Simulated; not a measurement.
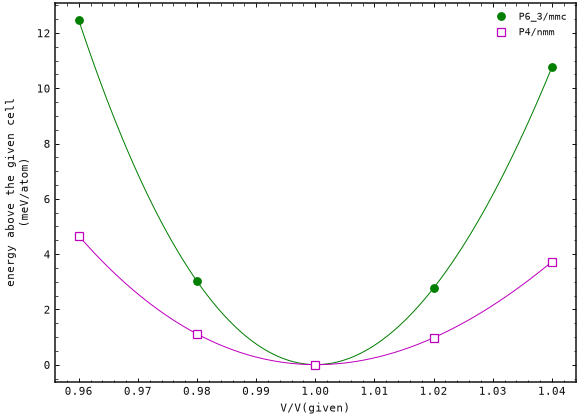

**Figure.** Energy above the given cell against V/V(given), with one curve for each structure, for YN. Each energy curve has its own zero, so the curves don't rank the structures.

Settings that differ: P6_3/mmc: k mesh 10×10×6; P4/nmm: k mesh 8×8×10; V(given) differs: P6_3/mmc 16.76 Å³/atom, P4/nmm 15.01 Å³/atom.

The fitted equilibrium volumes, smallest first, are P4/nmm 15.01, P6_3/mmc 16.77 Å³/atom. The fitted bulk moduli, smallest first, are P4/nmm 56, P6_3/mmc 138 GPa.

Calculation: plane-wave density functional theory, PAW datasets, Gaussian smearing 0.05 eV: equation of state, the given cell scaled in volume with shape and atoms relaxed at each volume; third-order Birch-Murnaghan fit. Level: PBEsol, no spin polarisation.

- PAW set: soft_2
- wave cutoff: 420 eV

Wall-clock times with 4 atoms in the input, where recorded: PBEsol fixed-volume relaxation (8 runs), 9.4 to 19 s each; PBEsol single point (2 runs), 12 to 19 s each. They ran on 4 threads (processor not recorded). Each time covers all that its run computed. The program was a development build.
